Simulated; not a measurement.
## Run report: YSb, geometry relaxation (part 1 of 2)

System: YSb (2 atoms in the cell).
Method: DFT, r2SCAN+rVV10, plane waves, PAW, no spin polarisation.

The structure was built on a prototype by a generator. The geometry comes from this level: PBEsol. Figures and captions count atoms from 1; the log counts them from 0 in places.

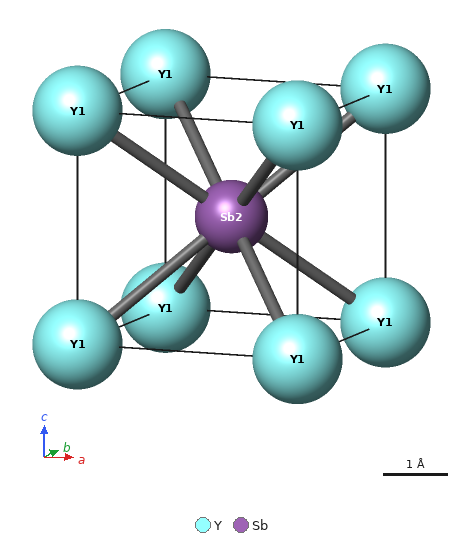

The starting structure (ball-and-stick view of the cell of the calculation, seen slightly off an axis; atoms are numbered from 1 in the order of the input). Near neighbours in the crystal (not all of them lie inside the picture): Y has 8 Sb at 3.25 Å; Sb has 8 Y at 3.25 Å.

## The input
```yaml
crystal:
  lattice:
    - [3.7496183927, 0.0, 0.0]
    - [0.0, 3.7496183927, 0.0]
    - [0.0, 0.0, 3.7496183927]
  atoms:
    - { symbol: "Y", position: [0.0, 0.0, 0.0] }
    - { symbol: Sb, position: [0.5, 0.5, 0.5] }
kpoints:
  mp_grid: { grid: [6, 6, 6] }
hamiltonian:
  xc: r2scan
  dispersion: rvv10
scf:
  occupations: { method: fermi_dirac, width: 0.03 }
relax:
  f_tol: 0.01
  cell: {}
  max_steps: 120
output:
  write_density: true
  write_potential: true
  elf: true
  volumetric_format: npy
```

Command:
```bash
dft run input.yaml --threads 2 --pin off --max-ram 2211MiB --backend cpu --events-out ev --progress --plain --runs-dir out
```

## The program's output
```
Engine: dft, x86_64-unknown-linux-gnu
Pseudopotentials: kind: paw
Pseudopotential: Y, paw, valence charge 11, recommended cutoff 500 eV (meta_gga), Y.paw
Pseudopotential: Sb, paw, valence charge 15, recommended cutoff 500 eV (meta_gga), Sb.paw
Functional definition: r2SCAN+rVV10
  parameter k0 = 0.174
  parameter k1 = 0.065
  parameter a1 = 4.9479
  exchange = r2scan_x(k0 = k0, k1 = k1, a1 = a1)
  correlation = r2scan_c + rvv10(11.95, 0.0093)
Crystal: 2 atoms, lattice volume = 52.718 Å³
Basis set: ecut = 500 eV, 1357 PW (Γ), exchange–correlation on 128×128×128 points (64 copies of the dense FFT grid, shifted against one another)
Bands: 17, of which v1, the nominal top of the filled ones, is band 13 counted from 1 (12 counted from 0)
Symmetry: 48 space group operations
Space group: Pm-3m (ITA 221), of the structure as read, at distance tolerance 3.7e-5 Å
k-points: 20 of 216
Non-local potential: Y, projectors of the file, l = 0: 3, l = 1: 2, l = 2: 2, l = 3: 1
Non-local potential: Sb, projectors of the file, l = 0: 2, l = 1: 2, l = 2: 2, l = 3: 2
PAW form: soft (Blöchl's): semilocal exchange-correlation on the pseudo side does not see the compensation charge
rVV10 density: all electrons in the spheres
PAW frozen core: Y, regenerated for the run's functional (the file was generated under x = pbe(κ = 0.804, μ = 0.2195149727645171), c = pbe(β = 0.06672455060314922))
PAW frozen core: Sb, regenerated for the run's functional (the file was generated under x = pbe(κ = 0.804, μ = 0.2195149727645171), c = pbe(β = 0.06672455060314922))
PAW one-centre angular grid: Y, 590 points (default); XC on 160 Gauss nodes
PAW one-centre angular grid: Sb, 590 points (default); XC on 160 Gauss nodes
Initial density: superposition of atomic densities (neutral atoms: chi_scale 0, normalization atom), corrected by the library's trained network
Initial wavefunctions: pseudopotential atomic-orbital guess
Functional: x = r2scan, c = r2scan + rvv10(b = 11.95, C = 0.0093); τ floored in thin density (d = 2e-4 eV/Å³)
SCF iter   1: F=—  HF=-10357.335357 eV  |F-HF|=—  |Δ(HF+E_count)|=         —  Δρ=1.13e-2  dr2=1.62e-1  dr2_τ=6.10e-3  ethr=1.77e-3  ⟨swp⟩=5.8  Hψ=1723  notcnv=0
preconditioner: auto → Resta (q_TF=auto, 2.425 Å⁻¹)  ε∞=5.3  [insulator: Δε(μ)=0.158 eV  Ē_g=7.005 eV  σ=0.030 eV  W_gap=0.67  n_scr=18 (ndim 8)  ℏωp=14.5 eV  f_vac=0.000  D(μ)=1.23/eV (n_scr^D=6)  ε∞_Penn≈5.3]
SCF iter   2: F=—  HF=-10357.361509 eV  |F-HF|=—  |Δ(HF+E_count)|=   2.62e-2  Δρ=6.18e-3  dr2=4.48e-2  dr2_τ=9.99e-4  ethr=6.21e-4  ⟨swp⟩=2.2  Hψ=603  notcnv=0
SCF iter   3: F=—  HF=-10357.356716 eV  |F-HF|=—  |Δ(HF+E_count)|=   4.79e-3  Δρ=1.24e-3  dr2=7.31e-4  dr2_τ=9.89e-5  ethr=1.72e-4  ⟨swp⟩=2.8  Hψ=519  notcnv=0
SCF iter   4: F=—  HF=-10357.357195 eV  |F-HF|=—  |Δ(HF+E_count)|=   4.79e-4  Δρ=5.32e-4  dr2=1.53e-4  dr2_τ=4.84e-6  ethr=2.81e-6  ⟨swp⟩=2.3  Hψ=456  notcnv=0
SCF iter   5: F=—  HF=-10357.357390 eV  |F-HF|=—  |Δ(HF+E_count)|=   1.95e-4  Δρ=1.89e-4  dr2=3.14e-5  dr2_τ=2.87e-7  ethr=5.87e-7  ⟨swp⟩=2.0  Hψ=422  notcnv=0
SCF iter   6: F=—  HF=-10357.357413 eV  |F-HF|=—  |Δ(HF+E_count)|=   2.31e-5  Δρ=2.56e-5  dr2=2.94e-7  dr2_τ=7.17e-9  ethr=1.21e-7  ⟨swp⟩=2.0  Hψ=439  notcnv=0
SCF iter   7: F=-10357.357414 eV  HF=-10357.357414 eV  |F-HF|=1.39e-8  |Δ(HF+E_count)|=   9.25e-7  Δρ=4.57e-6  dr2=1.23e-8  dr2_τ=7.04e-10  ethr=3.85e-10  ⟨swp⟩=9.0  Hψ=2065  notcnv=0
SCF 1 converged in 7 iterations: F = -10357.357414 eV  dr2 = 1.23e-8
  greatest PAW one-centre occupation: 0.996 electrons in one spin orbital (limit 2), on the Y atom at site 0 (counted from 0), in its partial waves of l = 0
relax step   1: F+E_penalty+E_count = -10357.35741381 eV  Δ(F+E_penalty+E_count) = +0.000e0 eV  max|allowed force component| = 1.236e-29 eV/Å  Δτ_max = 0.0000 Å  P = +2.194 GPa  Ω = 52.718 Å³  (7 SCF iters, dr2 threshold 1.00e-7 eV, accepted)
Crystal: 2 atoms, lattice volume = 55.457 Å³
Basis set: ecut = 500 eV, 1365 PW (Γ), exchange–correlation on 128×128×128 points (64 copies of the dense FFT grid, shifted against one another)
rVV10 density: all electrons in the spheres
Initial density: handed on by an earlier stage of this run
Initial wavefunctions: those handed on with the density
iter 1 solved again at ethr=3.89e-5 eV; its pass at ethr=3.10e-3 eV (dr2=1.01e-2 eV) is discarded
SCF iter   1: F=—  HF=-10357.310352 eV  |F-HF|=—  |Δ(HF+E_count)|=         —  Δρ=2.58e-3  dr2=1.05e-2  dr2_τ=2.75e-2  ethr=3.89e-5  ⟨swp⟩=1.8  Hψ=2180  notcnv=0
preconditioner: auto → Kerker (q_TF=auto, 2.405 Å⁻¹)  [metal: Δε(μ)=0.034 eV  Ē_g=6.562 eV  σ=0.030 eV  W_gap=0.27  n_scr=18 (ndim 8)  ℏωp=14.1 eV  f_vac=0.000  D(μ)=1.71/eV (n_scr^D=18)]
SCF iter   2: F=—  HF=-10357.362884 eV  |F-HF|=—  |Δ(HF+E_count)|=   5.25e-2  Δρ=1.28e-3  dr2=2.33e-3  dr2_τ=5.18e-5  ethr=3.89e-5  ⟨swp⟩=2.0  Hψ=680  notcnv=0
SCF iter   3: F=—  HF=-10357.362499 eV  |F-HF|=—  |Δ(HF+E_count)|=   3.86e-4  Δρ=3.37e-4  dr2=5.35e-5  dr2_τ=2.14e-5  ethr=8.95e-6  ⟨swp⟩=2.0  Hψ=450  notcnv=0
SCF iter   4: F=—  HF=-10357.362533 eV  |F-HF|=—  |Δ(HF+E_count)|=   3.42e-5  Δρ=1.47e-4  dr2=7.84e-6  dr2_τ=8.65e-7  ethr=2.06e-7  ⟨swp⟩=2.0  Hψ=424  notcnv=0
SCF iter   5: F=—  HF=-10357.362544 eV  |F-HF|=—  |Δ(HF+E_count)|=   1.14e-5  Δρ=4.22e-5  dr2=1.10e-6  dr2_τ=1.95e-8  ethr=3.01e-8  ⟨swp⟩=2.0  Hψ=483  notcnv=0
SCF iter   6: F=—  HF=-10357.362546 eV  |F-HF|=—  |Δ(HF+E_count)|=   1.89e-6  Δρ=2.07e-5  dr2=2.58e-7  dr2_τ=1.72e-8  ethr=7.69e-10  ⟨swp⟩=9.1  Hψ=2140  notcnv=0
SCF iter   7: F=-10357.362546 eV  HF=-10357.362546 eV  |F-HF|=8.39e-9  |Δ(HF+E_count)|=   2.49e-7  Δρ=1.08e-5  dr2=7.60e-8  dr2_τ=4.74e-9  ethr=7.69e-10  ⟨swp⟩=8.4  Hψ=1932  notcnv=0
SCF 2 converged in 7 iterations: F = -10357.362546 eV  dr2 = 7.60e-8
relax step   2: F+E_penalty+E_count = -10357.36254630 eV  Δ(F+E_penalty+E_count) = -5.132e-3 eV  max|allowed force component| = 2.485e-29 eV/Å  Δτ_max = 0.0000 Å  P = -1.398 GPa  Ω = 55.457 Å³  energy of the carried Pulay correction = -3.887e-4 eV  (7 SCF iters, dr2 threshold 2.00e-7 eV, accepted)
Crystal: 2 atoms, lattice volume = 54.358 Å³
rVV10 density: all electrons in the spheres
iter 1 solved again at ethr=6.93e-6 eV; its pass at ethr=3.10e-3 eV (dr2=1.80e-3 eV) is discarded
SCF iter   1: F=—  HF=-10357.360066 eV  |F-HF|=—  |Δ(HF+E_count)|=         —  Δρ=1.08e-3  dr2=1.85e-3  dr2_τ=4.19e-3  ethr=6.93e-6  ⟨swp⟩=1.1  Hψ=2114  notcnv=0
preconditioner: auto → Resta (q_TF=auto, 2.413 Å⁻¹)  ε∞=5.7  [insulator: Δε(μ)=0.179 eV  Ē_g=6.596 eV  σ=0.030 eV  W_gap=0.80  n_scr=18 (ndim 8)  ℏωp=14.2 eV  f_vac=0.000  D(μ)=1.37/eV (n_scr^D=6)  ε∞_Penn≈5.7]
SCF iter   2: F=—  HF=-10357.367745 eV  |F-HF|=—  |Δ(HF+E_count)|=   7.68e-3  Δρ=3.54e-4  dr2=1.01e-4  dr2_τ=2.05e-5  ethr=6.93e-6  ⟨swp⟩=2.0  Hψ=680  notcnv=0
SCF iter   3: F=—  HF=-10357.367770 eV  |F-HF|=—  |Δ(HF+E_count)|=   2.51e-5  Δρ=1.56e-4  dr2=8.02e-6  dr2_τ=5.05e-7  ethr=3.90e-7  ⟨swp⟩=2.0  Hψ=417  notcnv=0
SCF iter   4: F=—  HF=-10357.367783 eV  |F-HF|=—  |Δ(HF+E_count)|=   1.32e-5  Δρ=5.61e-5  dr2=2.79e-6  dr2_τ=1.31e-7  ethr=3.08e-8  ⟨swp⟩=2.0  Hψ=434  notcnv=0
SCF iter   5: F=—  HF=-10357.367784 eV  |F-HF|=—  |Δ(HF+E_count)|=   1.32e-6  Δρ=2.80e-5  dr2=7.29e-7  dr2_τ=9.14e-9  ethr=1.07e-8  ⟨swp⟩=2.0  Hψ=418  notcnv=0
SCF iter   6: F=-10357.367785 eV  HF=-10357.367785 eV  |F-HF|=1.54e-8  |Δ(HF+E_count)|=   3.60e-7  Δρ=9.31e-6  dr2=6.90e-8  dr2_τ=2.38e-9  ethr=7.69e-10  ⟨swp⟩=9.2  Hψ=1994  notcnv=0
SCF 3 converged in 6 iterations: F = -10357.367785 eV  dr2 = 6.90e-8
relax step   3: F+E_penalty+E_count = -10357.36778474 eV  Δ(F+E_penalty+E_count) = -5.238e-3 eV  max|allowed force component| = 5.404e-29 eV/Å  Δτ_max = 0.0000 Å  P = -0.062 GPa  Ω = 54.358 Å³  energy of the carried Pulay correction = -2.351e-4 eV  (6 SCF iters, dr2 threshold 2.00e-7 eV, accepted)
Crystal: 2 atoms, lattice volume = 54.308 Å³
rVV10 density: all electrons in the spheres
iter 1 solved again at ethr=6.66e-9 eV; its pass at ethr=3.10e-3 eV (dr2=1.73e-6 eV) is discarded
SCF iter   1: F=—  HF=-10357.367784 eV  |F-HF|=—  |Δ(HF+E_count)|=         —  Δρ=4.51e-5  dr2=3.11e-6  dr2_τ=9.03e-6  ethr=6.66e-9  ⟨swp⟩=2.1  Hψ=2091  notcnv=0
preconditioner: auto → Resta (q_TF=auto, 2.413 Å⁻¹)  ε∞=5.6  [insulator: Δε(μ)=0.152 eV  Ē_g=6.613 eV  σ=0.030 eV  W_gap=0.73  n_scr=18 (ndim 8)  ℏωp=14.3 eV  f_vac=0.000  D(μ)=1.35/eV (n_scr^D=6)  ε∞_Penn≈5.6]
SCF iter   2: F=—  HF=-10357.367801 eV  |F-HF|=—  |Δ(HF+E_count)|=   1.78e-5  Δρ=1.84e-5  dr2=2.12e-7  dr2_τ=3.21e-8  ethr=6.66e-9  ⟨swp⟩=2.0  Hψ=606  notcnv=0
SCF iter   3: F=—  HF=-10357.367801 eV  |F-HF|=—  |Δ(HF+E_count)|=   8.78e-8  Δρ=9.05e-6  dr2=3.12e-8  dr2_τ=1.81e-9  ethr=8.15e-10  ⟨swp⟩=2.0  Hψ=420  notcnv=0
SCF iter   4: F=—  HF=-10357.367801 eV  |F-HF|=—  |Δ(HF+E_count)|=   5.43e-8  Δρ=3.67e-6  dr2=1.03e-8  dr2_τ=4.82e-10  ethr=3.71e-11  ⟨swp⟩=7.8  Hψ=1714  notcnv=0
SCF iter   5: F=-10357.367801 eV  HF=-10357.367801 eV  |F-HF|=4.98e-10  |Δ(HF+E_count)|=   8.26e-9  Δρ=1.56e-6  dr2=2.01e-9  dr2_τ=3.44e-11  ethr=3.71e-11  ⟨swp⟩=7.0  Hψ=1656  notcnv=0
SCF 4 converged in 5 iterations: F = -10357.367801 eV  dr2 = 2.01e-9
relax step   4: F+E_penalty+E_count = -10357.36780148 eV  Δ(F+E_penalty+E_count) = -1.674e-5 eV  max|allowed force component| = 6.837e-30 eV/Å  Δτ_max = 0.0000 Å  P = +0.001 GPa  Ω = 54.308 Å³  energy of the carried Pulay correction = -2.280e-4 eV  (5 SCF iters, dr2 threshold 9.63e-9 eV, accepted)
rVV10 density: all electrons in the spheres
Initial wavefunctions: pseudopotential atomic-orbital guess (no wavefunctions were taken with the density)
iter 1 solved again at ethr=1.80e-7 eV; its pass at ethr=3.10e-3 eV (dr2=4.69e-5 eV) is discarded
SCF iter   1: F=—  HF=-10357.368051 eV  |F-HF|=—  |Δ(HF+E_count)|=         —  Δρ=3.93e-5  dr2=8.73e-8  dr2_τ=7.92e-7  ethr=1.80e-7  ⟨swp⟩=3.4  Hψ=2584  notcnv=0
preconditioner: auto → Resta (q_TF=auto, 2.413 Å⁻¹)  ε∞=5.6  [insulator: Δε(μ)=0.151 eV  Ē_g=6.613 eV  σ=0.030 eV  W_gap=0.73  n_scr=18 (ndim 8)  ℏωp=14.3 eV  f_vac=0.000  D(μ)=1.35/eV (n_scr^D=6)  ε∞_Penn≈5.6]
SCF iter   2: F=—  HF=-10357.368052 eV  |F-HF|=—  |Δ(HF+E_count)|=   1.21e-6  Δρ=2.07e-5  dr2=2.62e-8  dr2_τ=3.41e-8  ethr=3.36e-10  ⟨swp⟩=2.1  Hψ=601  notcnv=0
SCF iter   3: F=—  HF=-10357.368052 eV  |F-HF|=—  |Δ(HF+E_count)|=   8.05e-8  Δρ=1.12e-6  dr2=6.77e-10  dr2_τ=1.96e-10  ethr=1.01e-10  ⟨swp⟩=2.0  Hψ=601  notcnv=0
SCF iter   4: F=—  HF=-10357.368052 eV  |F-HF|=—  |Δ(HF+E_count)|=  7.77e-10  Δρ=4.90e-7  dr2=8.89e-11  dr2_τ=1.10e-11  ethr=2.60e-12  ⟨swp⟩=2.0  Hψ=573  notcnv=0
SCF iter   5: F=-10357.368052 eV  HF=-10357.368052 eV  |F-HF|=2.55e-11  |Δ(HF+E_count)|=  2.51e-10  Δρ=1.72e-7  dr2=1.81e-11  dr2_τ=1.05e-12  ethr=1.00e-12  ⟨swp⟩=6.2  Hψ=1434  notcnv=0
SCF 5 converged in 5 iterations: F = -10357.368052 eV  dr2 = 1.81e-11
relax step   5: F+E_penalty+E_count = -10357.36805220 eV  Δ(F+E_penalty+E_count) = -2.507e-4 eV  max|allowed force component| = 4.832e-30 eV/Å  Δτ_max = 0.0000 Å  P = +0.003 GPa  Ω = 54.308 Å³  stress off target by 3.09e-3 GPa  SCF on the basis re-selected at this cell (its energy is not comparable with the rows above)  (5 SCF iters)
```

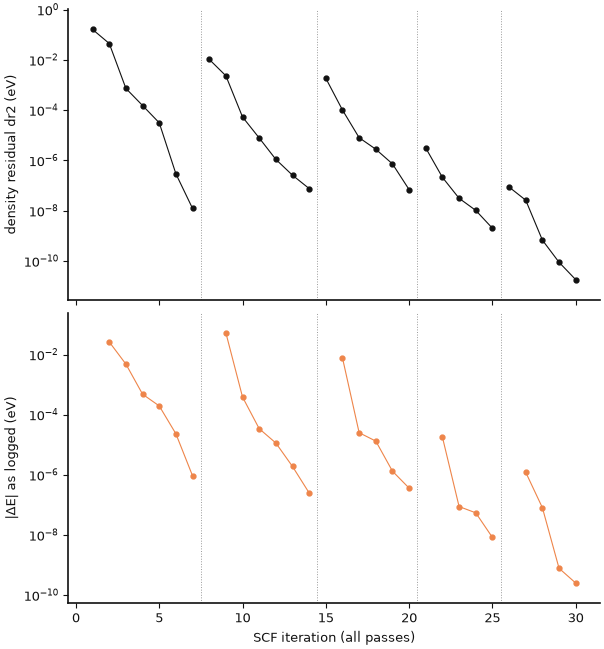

Convergence of the self-consistent field: density residual dr2 and size of the energy change against the SCF iteration. The dotted lines part the SCF passes of the relaxation: geometry steps, rejected trials and re-solves on a re-selected basis. The 5 passes take 5 to 7 iterations each, 30 in all.

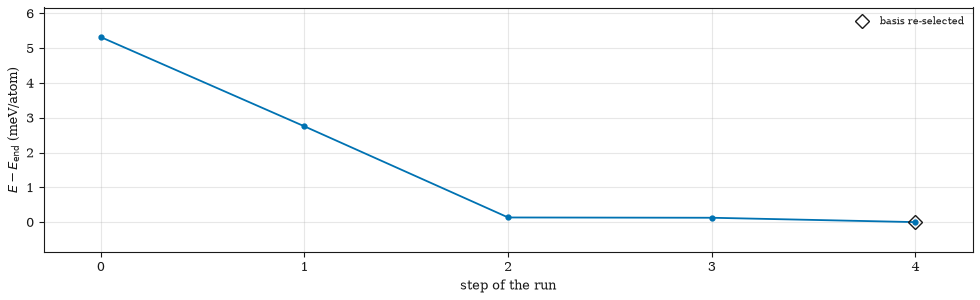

Progress of the relaxation, step by step (the first geometry is step 0 here and step 1 in the log).

Cost: the r2SCAN+rVV10 relaxation behind this (2 atoms in its input) took 30 s of wall time on 2 threads of Intel Xeon at 2.5 GHz (Skylake/Cascade Lake), with a peak memory of 0.52 GiB. The host was shared, so the time is rough. The program was a development build.
